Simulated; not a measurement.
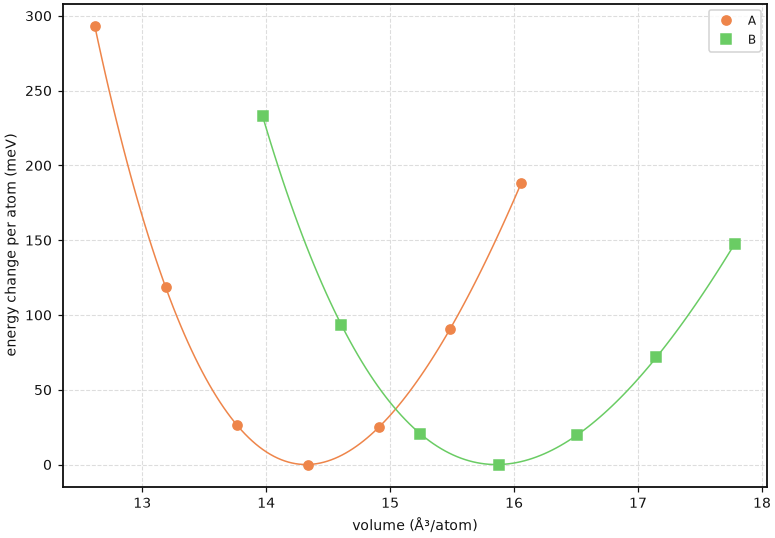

The figure compares two calculations of the energy against volume, each curve from its own zero. The first is for Ir, space group Im-3m (No. 229).

The cell holds 1 atom.

Computed with an electronic-structure code: plane-wave DFT, scalar-relativistic PAW made under PBE with cores redone for the functional, no dispersion; the given relaxed cell is scaled uniformly, energy at zero smearing counts from the unscaled cell, pressure at the given Fermi-Dirac smearing is positive in compression. Level: BLYP, no spin polarisation.

```tsv
setting	value
wave cutoff	420 eV
smearing width	0.1 eV
k mesh	16×16×16
```

In the second, the level changes from BLYP to LDA, each curve being scaled from that level's own relaxed cell.

Q: Which of A and B is the second calculation, and what did the change do?

A: A. The equilibrium volume falls from 15.86 to 14.32 Å³/atom (−10 %) and the bulk modulus rises from 257 to 360 GPa (+40 %). As usual, the local density approximation binds more tightly than this gradient-corrected functional.

V0 and the bulk modulus come from third-order Birch–Murnaghan fits.

Time and hardware: 14 timed runs behind this took 0.86 to 1.4 s of wall time each (median 1 s), on 2 threads of Arm Neoverse V1. The hosts were shared, and the program was a development build.
